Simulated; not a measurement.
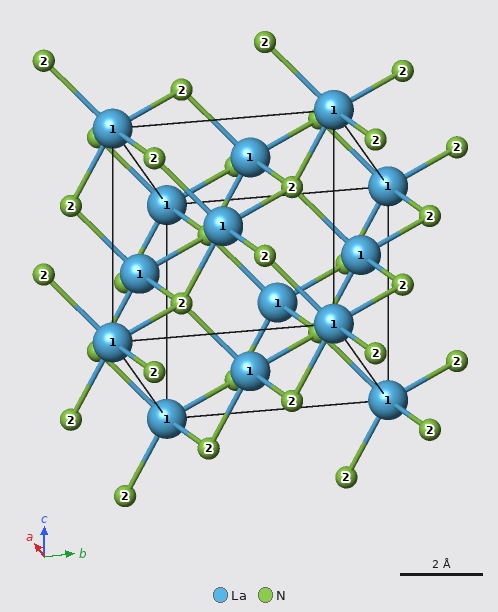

This is solid LaN (built on the zincblende type). The picture is a ball-and-stick view of the conventional cell (4 times the calculation's cell), seen from a free direction. Lengths and directions refer to the drawn axes.

Method: DFT r2SCAN, scalar-relativistic, plane waves, PAW. (plane-wave cutoff 500 eV; k-point mesh 8 × 8 × 8; occupations gaussian; smearing width 0.05 eV; no spin polarisation)

Now this is done to it. The cell is strained by +1.0 % along [0 1 −1], −1.0 % along [0 1 1], none along the third axis (volume 0.0 %), the atoms keeping their fractional coordinates. No relaxation follows.

Input
```yaml
crystal:
  lattice:
    - [0.0, 2.8303943945, 2.8303943945]
    - [2.8023706876, 0.0280237069, 2.8023706876]
    - [2.8023706876, 2.8023706876, 0.0280237069]
  atoms:
    - { symbol: La, position: [0.0, 0.0, 0.0] }
    - { symbol: "N", position: [0.25, 0.25, 0.25] }
basis:
  ecutwfc: 500
  ecutrho_ratio: 4
kpoints:
  mp_grid: { grid: [8, 8, 8] }
hamiltonian:
  xc: r2scan
scf:
  occupations: { method: gaussian, width: 0.05 }
output:
  forces: true
  stress: true
  eigenvalues: true
```

Launched with:
```bash
dft run input.yaml --threads 2 --pin off --max-ram 2662MiB --backend cpu --events-out ev --progress --plain --runs-dir out
```

Question: Predict the response.

Answer: It costs 1.1 meV per atom. The pressure goes from 0.0 to 0.0 GPa. The principal stresses (compression positive) are 0.8 GPa along [0 1 1], −0.8 GPa along [0 1 −1], none along the third axis. The largest forces, 0.069 eV/Å, act on La1 and N2; on La1 it points along +a. Among the bonded contacts that change: La–N 2.427 → 2.411 to 2.443 Å. The space group (tolerance 0.01 Å) goes from F-43m (No. 216) to Imm2 (No. 44).

Of two timed runs behind this (r2SCAN single point; inputs of 2 atoms), the shorter took 2.5 s of wall time and the longer 7.1 s, on 2 threads of Arm Neoverse V1. The hosts were shared, so the times are rough. The program was a development build.
